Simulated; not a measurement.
## Electronic structure of ZrTiO4 in real space

Input file:

```
crystal:
  lattice:
    - [3.52652865, 0.0, 0.0]
    - [0.0, 3.52652865, 0.0]
    - [0.0, 0.0, 5.11827785]
  atoms:
    - { symbol: Zr, position: [0.0, 0.0, 0.0] }
    - { symbol: Ti, position: [0.5, 0.5, 0.5] }
    - { symbol: O, position: [0.5, 0.0, 0.30177491] }
    - { symbol: O, position: [0.5, 0.0, 0.80177491] }
    - { symbol: O, position: [0.0, 0.5, 0.69822509] }
    - { symbol: O, position: [0.0, 0.5, 0.19822509] }
kpoints:
  mp_grid: { grid: [6, 6, 4] }
hamiltonian:
  xc: pbe
scf:
  occupations: { method: fermi_dirac, width: 0.02 }
relax:
  f_tol: 0.005
  cell: {}
output:
  write_density: true
  write_potential: true
  elf: true
  volumetric_format: npy
```

Command:

```sh
dft run input.yaml --threads 4 --pin off --max-ram 6451MiB --backend cpu --events-out ev --progress --plain --runs-dir out
```

Below, planes, directions and counts refer to the conventional cell (a = 3.51 Å, b = 3.51 Å, c = 5.28 Å, α = 90.00°, β = 90.00°, γ = 90.00°).

The fields are those of the run's last geometry, not of the input's.

Space group P-4m2; a cell that goes back to a database of computed crystals (as listed there, or changed since), not necessarily the ambient phase; started from the tetragonal host prototype, which need not be the ambient phase; computed without spin polarisation.

Theory: DFT, PBE, plane waves, PAW.

Core electrons are frozen (PAW), and the valence fields are smoothed inside the atomic spheres.

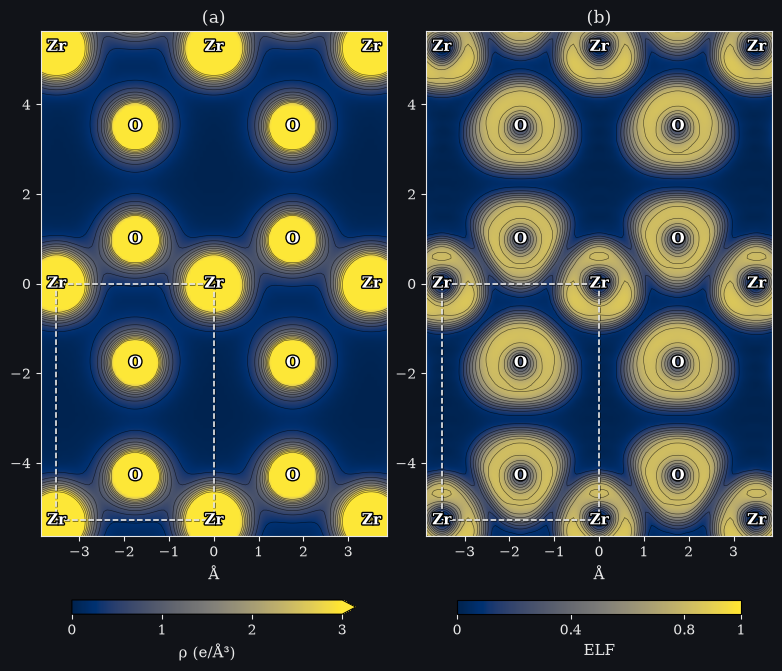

Figure 1. (a) valence charge density (pseudo); (b) ELF on the (100) plane of the conventional cell.

> What does the map show?

- The section cuts through Zr and O sites.
- Zr–O (2.02 Å): the density is about 0.83 e/Å³ at the midpoint; the ELF peaks at about 0.85 in the valence shell of O, 0.6 Å from its nucleus, and drops to about 0.25 between the two atoms: no shared electron pair shows on this line.
- Between the atoms the lowest density in this plane is 0.02 e/Å³.
- The features right at Zr lie inside the PAW spheres, where the map follows smoothed inner orbitals and isn't to be read closely.

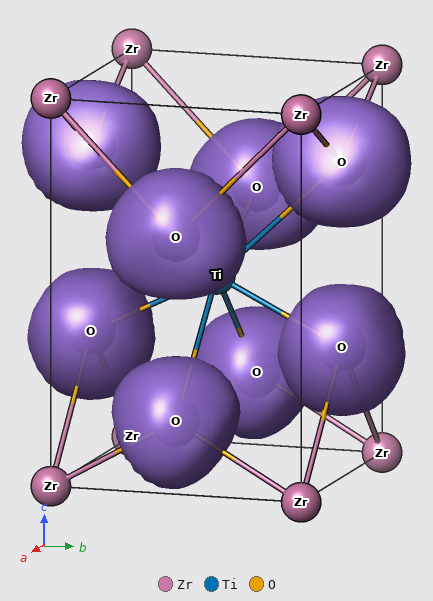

Figure 2. Isosurface of the electron localisation function at 0.65 (purple), seen slightly off an axis. Only the valence region is drawn (cores and ρ < 0.01 e/Å³ removed). Sticks mark near contacts.

> What do the ELF domains correspond to?

At this value the surface marks out four regions wrapped around O (the valence shell of each), counted in one cell of 6 atoms. Any copies at cell faces, edges or corners count once.


Ti–O (1.96 Å): the ELF peaks at about 0.85 in the valence shell of O, 0.6 Å from its nucleus, and is about 0.25 at the midpoint; no localised pair shows between them.

> Does the calculation make it a metal, or give it a gap?

It is gapped, with a Kohn–Sham gap of 2.4 eV at the computed k-points, an upper bound to the gap of this method.

Run time: the PBE relaxation behind this (6 atoms in its input) took 20 s of wall time on 4 threads of Intel Xeon Platinum 8259CL (Skylake/Cascade Lake), with a peak memory of 0.45 GiB. The machine was shared, and the program was a development build.
